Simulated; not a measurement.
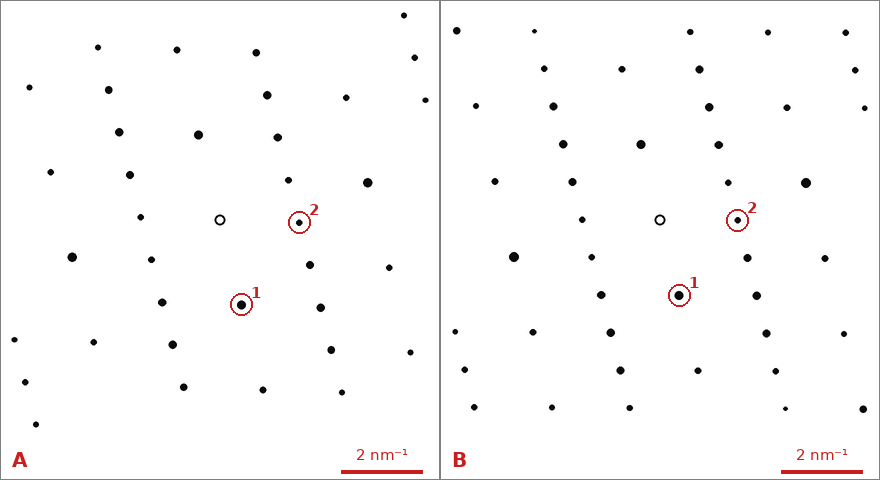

Kinematic electron diffraction patterns (200 kV, B = 0.5 Å², same scale) along [011] of the run's own cell, for the start and the end of one relaxation of BaNa2 with DFT PBE, scalar-relativistic, plane waves, PAW. k mesh 10×10×10. The start is a generated model structure, and the relaxation ends in the nearest stationary point of its symmetry, not necessarily the ground state. Spot 1 is -2 -2 2 and spot 2 is 0 -1 1 in both.

Start structure:

```yaml
crystal:
  lattice:
    - [-2.63462, 2.63462, 9.16050]
    - [2.63462, -2.63462, 9.16050]
    - [2.63462, 2.63462, -9.16050]
  atoms:
    - { symbol: Na, position: [0.41650, 0.41650, 0.00000] }
    - { symbol: Na, position: [0.16650, 0.66650, 0.50000] }
    - { symbol: Na, position: [0.33350, 0.83350, 0.50000] }
    - { symbol: Na, position: [0.58350, 0.58350, 0.00000] }
    - { symbol: Ba, position: [0.00000, 0.00000, 0.00000] }
    - { symbol: Ba, position: [0.75000, 0.25000, 0.50000] }
```

**Which pattern belongs to the start structure, and which to the relaxed one?**

A is the start: its cell gives d(1) = 4.580 Å, d(2) = 5.064 Å and an angle of 74.0°. B is the relaxed structure, with d(1) = 5.163 Å (+12.7 %), d(2) = 5.158 Å (+1.9 %) and 75.5°.

**What did the relaxation do to the structure and the energy?**

The volume changed by +15.2 % to 48.83 Å³ an atom; with the mean shift removed, the atoms moved by up to 0.05 Å relative to the cell; the space group stayed I4_1/amd (No. 141); the free energy fell by 34 meV an atom. Relaxed cell: a = 10.991 Å, b = 10.991 Å, c = 10.991 Å, α = 151.95°, β = 151.95°, γ = 40.08°.

Run time: the PBE cell relaxation behind this (6 atoms in its input) took 15 min (wall time) on one thread of Arm Neoverse N1, with a peak memory of 0.94 GiB. Launch command: `dft run input.yaml --threads 1 --pin off --max-ram 2560MiB --backend cpu --events-out ev --progress --plain --runs-dir out`. The host was shared, and the program was a development build.
